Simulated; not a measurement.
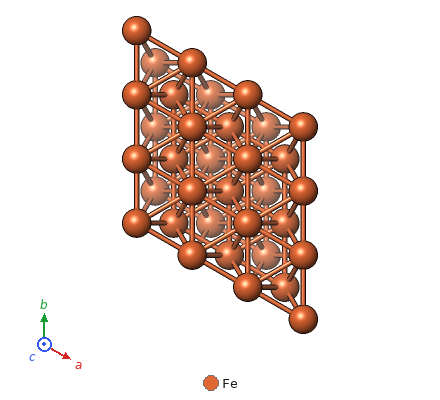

Fe (P6_3/mmc, No. 194): the geometry given to an electronic-structure calculation, possibly off equilibrium; the starting structure was generated, so it need not be a known form of this composition.

```cif
data_structure
_symmetry_space_group_name_H-M 'P6_3/mmc'
_symmetry_Int_Tables_number 194
_cell_length_a 2.4510
_cell_length_b 2.4510
_cell_length_c 7.8894
_cell_angle_alpha 90.000
_cell_angle_beta 90.000
_cell_angle_gamma 120.000
_cell_volume 41.05
loop_
_atom_site_label
_atom_site_type_symbol
_atom_site_symmetry_multiplicity
_atom_site_Wyckoff_symbol
_atom_site_fract_x
_atom_site_fract_y
_atom_site_fract_z
_atom_site_occupancy
Fe1 Fe 2 a 0.00000 0.00000 0.00000 1
Fe2 Fe 2 c 0.33333 0.66667 0.25000 1
```

What will a projected-potential map along [001] show? Computed as the sum of neutral-atom potentials (tabulated electron scattering factors, B = 0.5 Å²) projected along the beam and smoothed by 0.25 Å; brighter is more positive. The display is stretched by a gamma of 0.7; percentages refer to the linear signal.

The columns repeat on a hexagonal net with a repeat of 2.45 Å (plane group p6mm). The brightest columns hold 2 Fe per repeat; in falling brightness follow 1 Fe (about 45 %). Brightness is counted from the darkest point of the image. The shortest distance between visible columns is 1.42 Å in projection. Along the beam the structure repeats every 7.89 Å (by the cell; the image doesn't show it).

| column | atoms along the beam per repeat | peak brightness |
| --- | --- | --- |
| Fe | 2 Fe | 100 % |
| Fe | 1 Fe | 45 % |

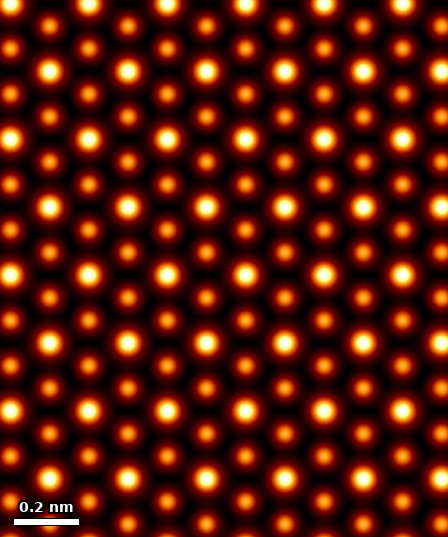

The simulated image.

What mean inner potential do neutral atoms give for this crystal?

About 33 V (the sum of the forward scattering factors over the cell volume; bonding usually lowers the true value).

Cost: the run behind this (4 atoms in its input) took 20 s (wall time) on one thread of Intel Xeon Platinum 8259CL (Skylake/Cascade Lake). The command was `dft run input.yaml --threads 1 --pin off --max-ram 3584MiB --backend cpu --events-out ev --progress --plain --runs-dir out`. The host was shared, and the program was a development build.
